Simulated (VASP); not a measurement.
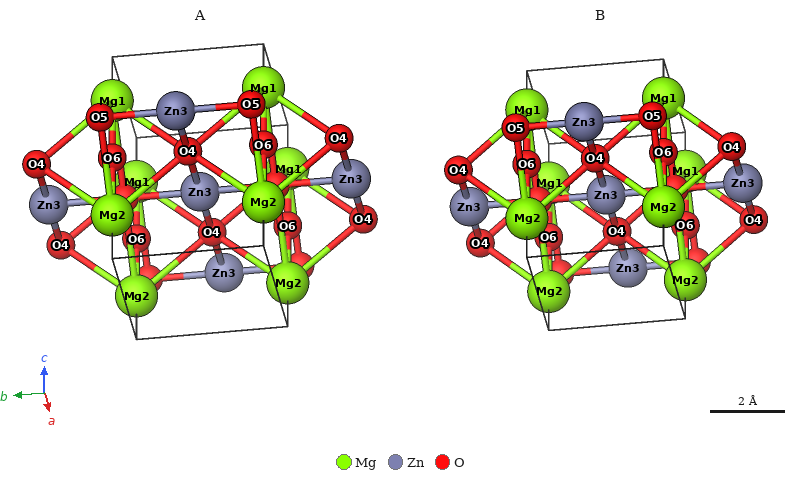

Two geometries of a crystal of Mg₂ZnO₃ (a generated structure, set up in P4/mmm), drawn at one scale. One is the start of a relaxation, the other its converged end. Style: ball-and-stick. Shown: the cell of the calculation, from a free direction.

Theory: Kohn-Sham DFT of a periodic cell, PBE, VASP PAW PBE potentials, recommended in VASP 6.6.1. Settings: plane-wave cutoff 520 eV; k-point mesh 4 × 4 × 3; occupations gaussian; smearing width 0.15 eV; no spin polarisation.

Which one is relaxed?

Answer. Structure A is the relaxed one. The run lets cell and atoms move. The largest moves relative to the cell, 0.048 Å, are those of Mg1 and Mg2. Mg1 goes along −c. Zn and O stay in place. The drawn cell changes as follows: a = b 3.762 → 4.164 Å (+10.7 %), c 5.998 → 6.488 Å (+8.2 %); the volume changes by +32.5 %. Near-neighbour distances that change, for instance: Mg1–Mg2 2.511 → 2.812 Å, Mg1–O4 2.565 → 2.777 Å, Zn3–O4 1.881 → 2.082 Å, Mg1–O6 1.744 → 1.838 Å. The space group stays P4/mmm (No. 123). Over 8 geometry steps the energy falls by 347 meV per atom. The largest force component goes from 2 to 0.043 eV/Å. The pressure goes from 31.03 to 0.28 GPa. The volume changes by over a tenth within one run on a fixed set of plane waves, so the end point should be relaxed again from the new cell. It ran on 1 thread of Intel(R) Xeon(R) Platinum 8259CL CPU @ 2.50GHz (Skylake/Cascade Lake), on a shared host.

Limits of the set-up: without a dispersion correction the spacing of layers or molecules that only dispersion holds together is unreliable.

Time and hardware: the PBE cell relaxation behind this (6 atoms in its input) took 79 s (wall time) on one MPI rank of Intel Xeon Platinum 8259CL (Skylake/Cascade Lake). Command: `mpirun -np 1 vasp_std > vasp.out`. The machine was shared with other jobs, which can slow a run.
